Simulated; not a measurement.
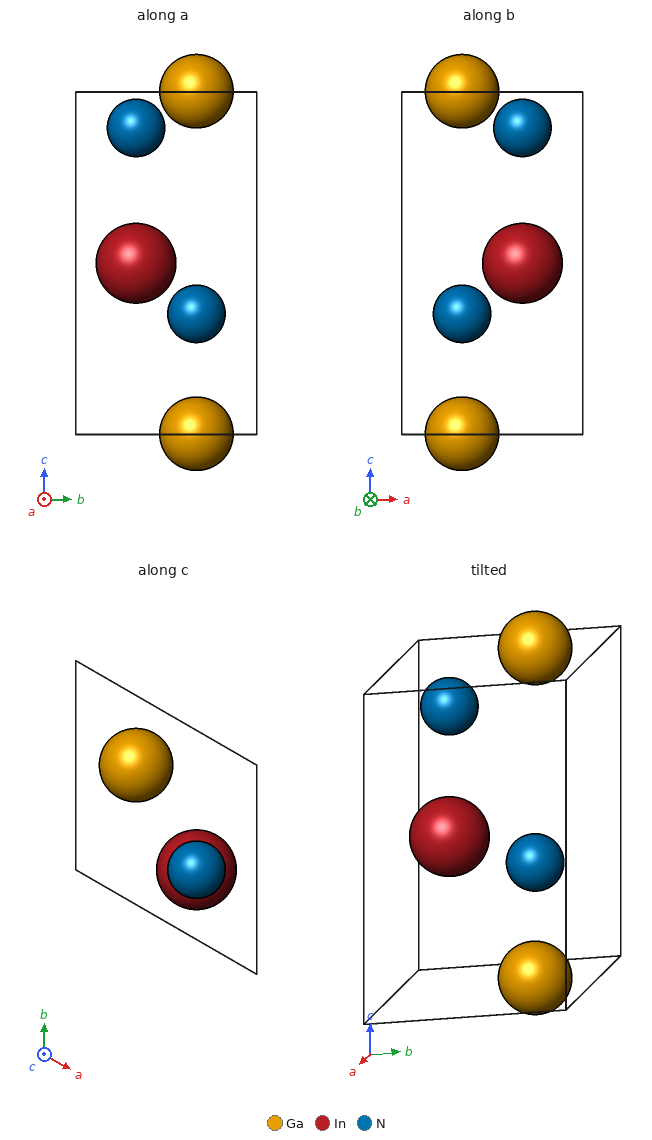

The figure gives a spheres-only picture of the atoms, viewed along the a axis, along the b axis, along the c axis and slightly off an axis. The lines enclose the conventional unit cell; boundary atoms appear with their images.

Lattice parameters: a = 3.396 Å, b = 3.396 Å, c = 5.561 Å, α = 90.00°, β = 90.00°, γ = 120.00°.

### Record the structure as a table of Wyckoff sites, with free fractional coordinates to two decimals.

Space group P3m1 (No. 156).
```tsv
atom	site	x	y	z
Ga	1b	0.3333	0.6667	0.00
In	1c	0.6667	0.3333	0.50
N	1b	0.3333	0.6667	0.35
N	1c	0.6667	0.3333	0.90
```

Provenance: a structure type filled with these elements by a generator (whether the compound takes this form wasn't checked). This is the structure after a relaxation with the program, DFT, PBE, plane waves, PAW.

Cost: the PBE relaxation behind this (4 atoms in its input) took 56 s (wall time) on 2 threads of Intel Xeon Platinum 8375C (Ice Lake), with a peak memory of 0.48 GiB. The host was shared, and the program was a development build.
